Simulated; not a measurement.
# Two runs on GaP

System: GaP (I-4m2, 2 atoms in the cell).
Method of run 1: DFT, PBE, plane waves, PAW, no spin polarisation.

The structure was built on a prototype by a generator. The geometry comes from this level: r2SCAN (a point of a series of strains). Text and figures count atoms from 1; the logs count them from 0 in places.

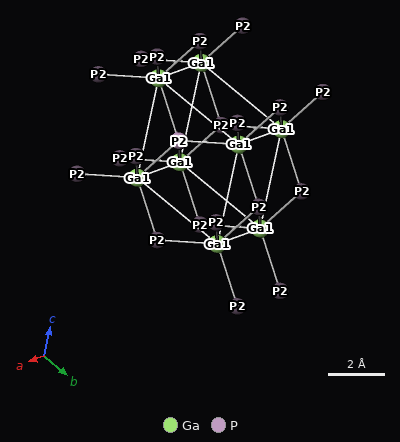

Fig. 1: The input geometry (ball-and-stick view of the reduced cell, seen slightly off an axis; neighbours outside the cell are drawn fainter; atoms are numbered from 1 in the order of the input). Near neighbours in the crystal (not all of them lie inside the picture): Ga has 4 P at 2.35 Å; P has 4 Ga at 2.35 Å.

**Input file, run 1**
```yaml
crystal:
  lattice:
    - [0.0, 2.712589919, 2.7253992957]
    - [2.712589919, 0.0, 2.7253992957]
    - [2.712589919, 2.712589919, 0.0]
  atoms:
    - { symbol: Ga, position: [0.0, 0.0, 0.0] }
    - { symbol: P, position: [0.25, 0.25, 0.25] }
kpoints:
  mp_grid: { grid: [8, 8, 8] }
  band_path:
    path:
      - [0.0, 0.0, 0.0]
      - [-0.5, -0.5, 0.0]
      - [-0.375, -0.375, 0.25]
      - [-0.375, 0.0, 0.375]
      - [0.0, 0.0, 0.5]
      - [-0.5, -0.25, 0.25]
      - [0.0, 0.424479, 0.424479]
    npoints: 1
hamiltonian:
  xc: pbe
scf:
  occupations: { method: fermi_dirac, width: 0.02 }
  n_extra_bands: 4
output:
  forces: true
  stress: true
  eigenvalues: true
```

Launched with:
```bash
dft run input.yaml --threads 4 --pin off --max-ram 3686MiB --backend cpu --events-out ev --progress --plain --runs-dir out
```

Hardware: 4 threads of Arm Neoverse N1, 98 GiB of memory available, shared host.

**Output, shortened to warnings, some set-up lines, iterations and results (run 1)**
```
Basis set: ecut = 420 eV, 749 PW (Γ), exchange–correlation on 54×54×54 points (8 copies of the dense FFT grid, shifted against one another)
Symmetry: 8 space group operations
k-points: 59 of 512 (time reversal used)
Initial density: superposition of atomic densities (neutral atoms: chi_scale 0, normalization atom), corrected by the library's trained network
[...]
SCF iter   1: F=—  HF=-4539.542007 eV  |F-HF|=—  |Δ(HF+E_count)|=         —  Δρ=1.56e-3  dr2=1.30e-3  ethr=1.77e-3  ⟨swp⟩=6.6  Hψ=5255  notcnv=0
SCF iter   2: F=—  HF=-4539.541117 eV  |F-HF|=—  |Δ(HF+E_count)|=   8.90e-4  Δρ=1.32e-3  dr2=4.59e-4  ethr=7.22e-6  ⟨swp⟩=2.6  Hψ=2055  notcnv=0
SCF iter   3: F=—  HF=-4539.540914 eV  |F-HF|=—  |Δ(HF+E_count)|=   2.03e-4  Δρ=4.45e-4  dr2=5.70e-5  ethr=2.55e-6  ⟨swp⟩=2.0  Hψ=1505  notcnv=0
SCF iter   4: F=—  HF=-4539.540956 eV  |F-HF|=—  |Δ(HF+E_count)|=   4.23e-5  Δρ=1.25e-4  dr2=4.10e-6  ethr=3.17e-7  ⟨swp⟩=2.0  Hψ=1306  notcnv=0
SCF iter   5: F=—  HF=-4539.540956 eV  |F-HF|=—  |Δ(HF+E_count)|=   1.03e-7  Δρ=3.10e-5  dr2=4.20e-7  ethr=2.28e-8  ⟨swp⟩=2.0  Hψ=1295  notcnv=0
SCF iter   6: F=-4539.540956 eV  HF=-4539.540956 eV  |F-HF|=1.79e-8  |Δ(HF+E_count)|=   4.54e-7  Δρ=1.14e-5  dr2=3.15e-8  ethr=5.56e-10  ⟨swp⟩=7.0  Hψ=4100  notcnv=0
SCF 1 converged in 6 iterations: F = -4539.540956 eV  dr2 = 3.15e-8
NSCF: frozen V_eff on 7 k-points
SCF converged after 6 iterations
Free energy (F): -4539.540956 eV
Harris-Foulkes:  -4539.540956 eV  (|F-HF|=1.79e-8)
Internal energy: -4539.540956 eV  (E = F + TS)
E sigma→0 (E₀):  -4539.540956 eV
Fermi energy:    8.005723 eV
--- Per-component energies (eV) ---
  E_band       = -56.505010
  E_kinetic    = 186.609245
  E_local      = -2194.227582  (includes V_loc(G=0)·N_el)
  E_nonlocal   = 458.830852
  E_hartree    = 1015.178869
  E_xc         = -130.938189
  E_vxc        = -119.238544  (∫ρ·V_xc dr)
  E_paw        = -2558.289096  (= ΣΔE_a)
  E_vpaw       = -418.828545  (= ΣTr[D̂ρ^β])
  E_aug_tail   = -0.000103  (compensation charges beyond the density's cutoff)
  E_ewald      = -1316.704953
  E_smearing   = -0.000000  (= −TS)
  E_closure    = 0.000000  (closes the sum)
  Σ components = -4539.540956   (vs F -4539.540956, Δ=0.00e0)
--- Forces (eV/Å), atoms counted from 1 ---
  atom   1  Ga    -0.00000000    -0.00000000    -0.00000000
  atom   2  P      0.00000000     0.00000000     0.00000000
  max |Σ_I F_I| component: 9.37e-17 eV/Å
--- Stress (GPa, compression-positive) ---
        3.452103       0.000000      -0.000000
       -0.000000       3.452103      -0.000000
       -0.000000      -0.000000       3.103195
  P = ⅓ Tr σ = 3.3358 GPa (33.358 kbar)
```

The input of run 2 differs as follows (lines with − go, lines with + come):
```diff
-    - [0.0, 2.712589919, 2.7253992957]
-    - [2.712589919, 0.0, 2.7253992957]
-    - [2.712589919, 2.712589919, 0.0]
+    - [0.0, 2.8316898682, 2.8316898682]
+    - [2.8316898682, 0.0, 2.8316898682]
+    - [2.8316898682, 2.8316898682, 0.0]
-      - [0.0, 0.424479, 0.424479]
```

How does run 2 compare with run 1?

With the same functional and potentials, run 2 lies 25.0 meV per atom higher. The gap on the mesh goes from 1.60 to 0.91 eV. The pressure goes from 3.34 to −5.35 GPa. The volume per atom goes from 20.05 to 22.71 Å³. The number of SCF iterations is the same. The irreducible k-points go from 59 to 29. The plane waves at Γ go from 749 to 893.

**Output, shortened to warnings, some set-up lines, iterations and results (run 2)**
```
Basis set: ecut = 420 eV, 893 PW (Γ), exchange–correlation on 54×54×54 points (8 copies of the dense FFT grid, shifted against one another)
Symmetry: 24 space group operations
k-points: 29 of 512 (time reversal used)
Initial density: superposition of atomic densities (neutral atoms: chi_scale 0, normalization atom), corrected by the library's trained network
[...]
SCF iter   1: F=—  HF=-4539.491449 eV  |F-HF|=—  |Δ(HF+E_count)|=         —  Δρ=1.51e-3  dr2=1.59e-3  ethr=1.77e-3  ⟨swp⟩=6.3  Hψ=2501  notcnv=0
SCF iter   2: F=—  HF=-4539.490915 eV  |F-HF|=—  |Δ(HF+E_count)|=   5.34e-4  Δρ=9.60e-4  dr2=3.73e-4  ethr=8.82e-6  ⟨swp⟩=2.2  Hψ=991  notcnv=0
SCF iter   3: F=—  HF=-4539.490835 eV  |F-HF|=—  |Δ(HF+E_count)|=   7.99e-5  Δρ=2.83e-4  dr2=4.98e-5  ethr=2.07e-6  ⟨swp⟩=2.0  Hψ=733  notcnv=0
SCF iter   4: F=—  HF=-4539.490881 eV  |F-HF|=—  |Δ(HF+E_count)|=   4.55e-5  Δρ=1.22e-4  dr2=8.85e-6  ethr=2.77e-7  ⟨swp⟩=2.0  Hψ=480  notcnv=0
SCF iter   5: F=—  HF=-4539.490891 eV  |F-HF|=—  |Δ(HF+E_count)|=   1.04e-5  Δρ=2.82e-5  dr2=5.04e-7  ethr=4.92e-8  ⟨swp⟩=2.2  Hψ=616  notcnv=0
SCF iter   6: F=-4539.490891 eV  HF=-4539.490891 eV  |F-HF|=2.02e-8  |Δ(HF+E_count)|=   5.35e-7  Δρ=1.06e-5  dr2=2.57e-8  ethr=5.56e-10  ⟨swp⟩=7.0  Hψ=2042  notcnv=0
SCF 1 converged in 6 iterations: F = -4539.490891 eV  dr2 = 2.57e-8
NSCF: frozen V_eff on 6 k-points
SCF converged after 6 iterations
Free energy (F): -4539.490891 eV
Harris-Foulkes:  -4539.490891 eV  (|F-HF|=2.02e-8)
Internal energy: -4539.490891 eV  (E = F + TS)
E sigma→0 (E₀):  -4539.490891 eV
Fermi energy:    6.183378 eV
--- Per-component energies (eV) ---
  E_band       = -78.559666
  E_kinetic    = 182.974011
  E_local      = -2276.474713  (includes V_loc(G=0)·N_el)
  E_nonlocal   = 458.783224
  E_hartree    = 1046.560273
  E_xc         = -129.063676
  E_vxc        = -116.749522  (∫ρ·V_xc dr)
  E_paw        = -2558.965729  (= ΣΔE_a)
  E_vpaw       = -420.206582  (= ΣTr[D̂ρ^β])
  E_aug_tail   = -0.000106  (compensation charges beyond the density's cutoff)
  E_ewald      = -1263.304175
  E_smearing   = -0.000000  (= −TS)
  E_closure    = 0.000000  (closes the sum)
  Σ components = -4539.490891   (vs F -4539.490891, Δ=0.00e0)
--- Forces (eV/Å), atoms counted from 1 ---
  atom   1  Ga     0.00000000     0.00000000     0.00000000
  atom   2  P     -0.00000000    -0.00000000    -0.00000000
  max |Σ_I F_I| component: 1.85e-17 eV/Å
--- Stress (GPa, compression-positive) ---
       -5.348808       0.000000      -0.000000
        0.000000      -5.348808       0.000000
        0.000000       0.000000      -5.348808
  P = ⅓ Tr σ = -5.3488 GPa (-53.488 kbar)
```

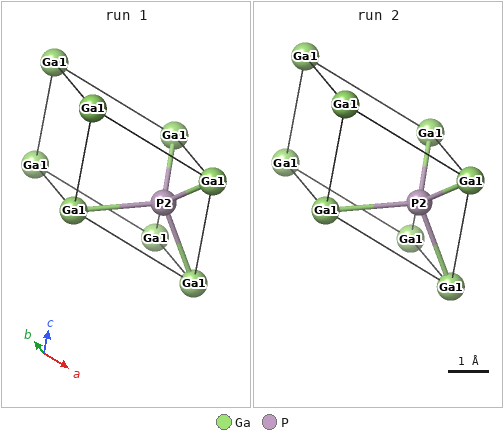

Fig. 2: The two input geometries at one scale (ball-and-stick view of the reduced cell, seen slightly off an axis). No atom moves by more than 0.005 Å relative to the cell. Cell: a = b 3.836 → 4.005 Å (+4.4 %), c 3.845 → 4.005 Å (+4.1 %). Volume +13.2 %. Among the contacts that change: Ga1–P2 2.353 → 2.452 Å.

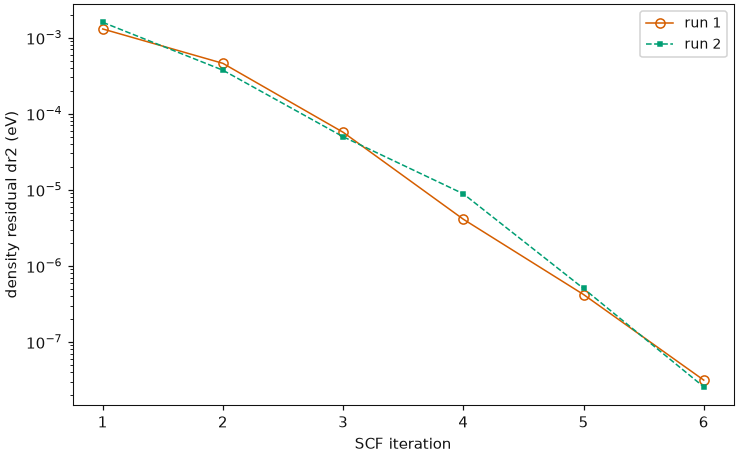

Fig. 3: Convergence of the two runs: density residual dr2 against the SCF iteration. Run 1 takes 6 iterations in all, and run 2 takes 6.

**The two runs side by side**

| quantity | run 1 | run 2 |
| --- | --- | --- |
| outcome | converged | converged |
| free energy per atom (eV) | −2269.7705 | −2269.7454 |
| gap on the mesh (eV) | 1.60 | 0.91 |
| pressure (GPa) | 3.34 | −5.35 |
| volume per atom (Å³) | 20.05 | 22.71 |
| largest force (eV/Å) | 0.000 | 0.000 |
| SCF iterations | 6 | 6 |
| irreducible k-points | 59 | 29 |
| plane waves at Γ | 749 | 893 |
| wall time (shared host) | 2.4 s | 1.5 s |

For run 2: The cell is under a tension of 5.3 GPa at this level, so it is not at its volume of zero pressure.
